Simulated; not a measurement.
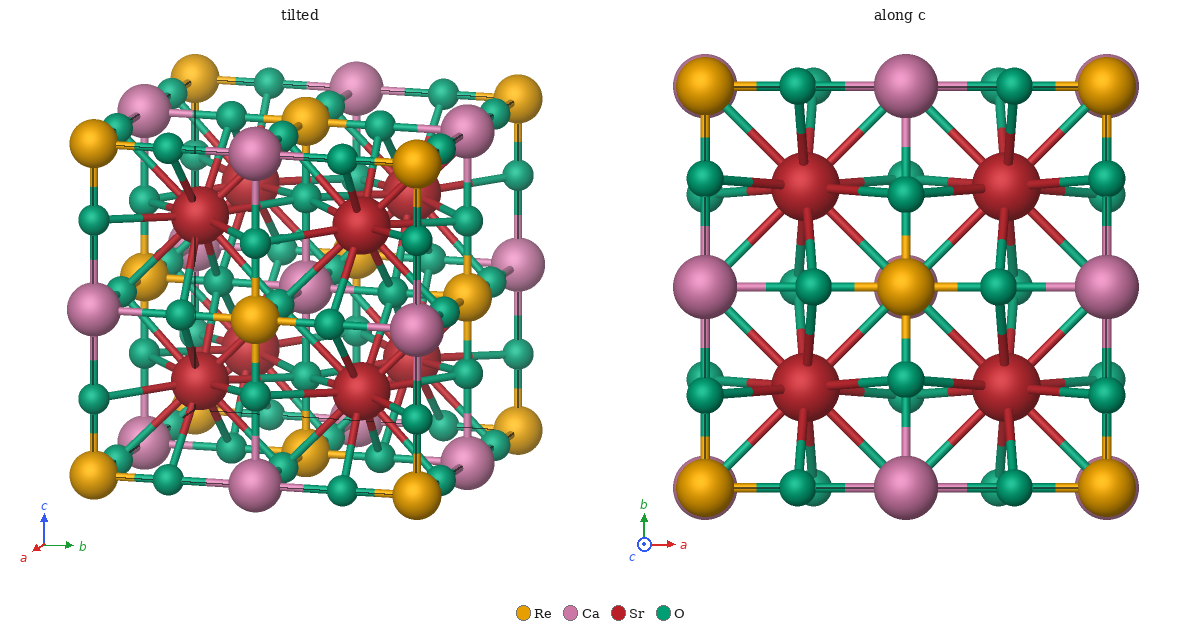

Shown here is a ball-and-stick view of the crystal, taken slightly off an axis and along the c axis. The wireframe shows the conventional unit cell. Cell: a = 8.46 Å, b = 8.46 Å, c = 8.46 Å, α = 90.00°, β = 90.00°, γ = 90.00°.

Shown is a generated cell, made by putting these elements into a known structure type (the compound may or may not exist in this form), as it stood before any relaxation. It went into a calculation with the program.

Question: Explain the picture.

Answer: The material is Sr$_{2}$CaReO$_{6}$. The structure has Fm-3m (No. 225) symmetry and a face-centred cubic lattice. The structure type is double perovskite (elpasolite, K₂NaAlF₆ type). Content of the cell: 8 Sr, 4 Ca, 4 Re, 24 O (Z = 4). Each Re atom is coordinated by six O in an octahedral arrangement at about 1.9 Å. The coordination shell of Ca holds six O in an octahedral arrangement at about 2.3 Å. Sr is surrounded by twelve O in a cuboctahedral arrangement at about 3.0 Å. O is coordinated by four Sr, one Re and one Ca in a distorted octahedral arrangement (about 3.0 Å to Sr, 1.9 Å to Re, 2.3 Å to Ca). With all bonds counted the structure is a three-dimensional framework. Leaving out the bonds to Ca and Sr, what remains is separate ReO6 groups.

Method: DFT, PAW plane waves, PBE+U, spin-orbit; a plane-wave cutoff of 420 eV, k-points about 0.32 Å⁻¹ apart, Fermi-Dirac smearing of 0.1 eV, U_eff = 1.68 eV on Re d, no moments seeded, so the run stays non-magnetic, spinor wavefunctions.

Question: What does the calculation say: metal or gapped?

Answer: No gap: in this calculation bands cross the Fermi level.

Question: How are the electrons shared out in a Bader analysis?

Answer: Sr +1.63 e; Ca +1.52 e; Re +2.68 e; O -1.25 e.

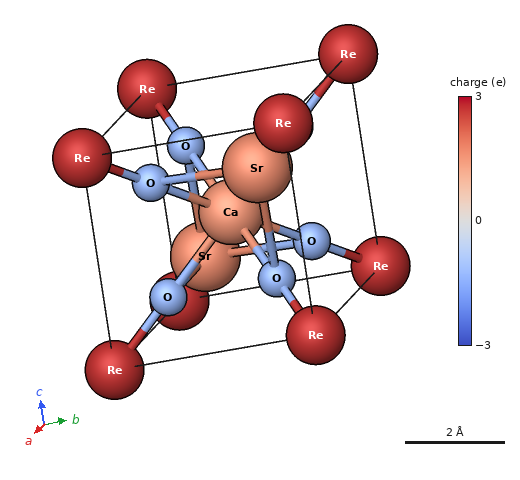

The atoms coloured by those charges. The run's cell of 10 atoms is drawn, so axes and origin can differ from the first picture.

Question: Do the forces and the stress vanish for this geometry?

Answer: No. The largest force is 0.48 eV/Å, on O. The pressure is -6.8 GPa, so the cell would contract.

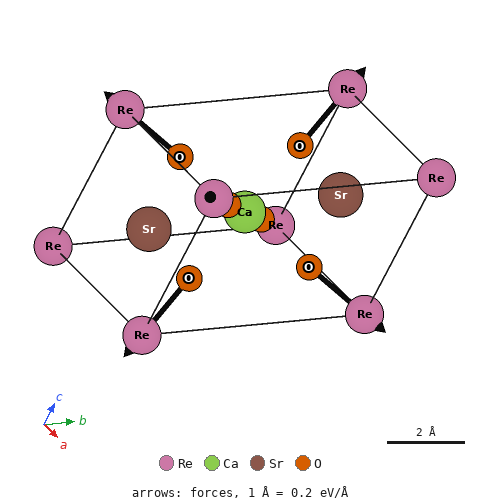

The forces as arrows. The run's cell of 10 atoms is drawn, so axes and origin can differ from the first picture.

Run time: the run behind this (10 atoms in its input) took 2.4 min of wall time on 4 threads (processor not recorded). The program was a development build.
